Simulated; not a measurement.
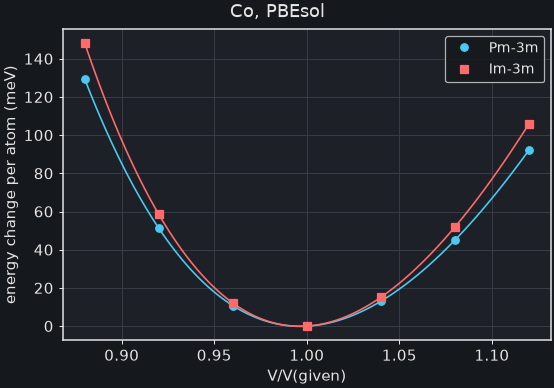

How it was computed, with an electronic-structure code: plane-wave DFT, scalar-relativistic PAW made under PBE with cores redone for the functional, no dispersion; the given relaxed cell is scaled uniformly, energy at zero smearing counts from the unscaled cell, pressure at the given Fermi-Dirac smearing is positive in compression. Level: PBEsol, no spin polarisation.

| setting | value |
| --- | --- |
| wave cutoff | 420 eV |
| smearing width | 0.1 eV |

Caption: Energy change per atom against V/V(given), with one curve for each structure, for Co. Each energy curve has its own zero, so the curves don't rank the structures.

Settings that differ: Pm-3m: k mesh 16×16×16; Im-3m: k mesh 26×26×26; V(given) differs: Pm-3m 11.39 Å³/atom, Im-3m 10.13 Å³/atom.

The fitted equilibrium volumes, smallest first, are Im-3m 10.10, Pm-3m 11.35 Å³/atom. The fitted bulk moduli, smallest first, are Pm-3m 211, Im-3m 273 GPa.

Caveats: held non-magnetic: a magnetic state may lie lower.

Time and hardware: 14 timed runs behind this (PBEsol equation of state) took 0.76 to 3.7 s of wall time each (median 1.7 s), on 2 threads (processor not recorded). The program was a development build.
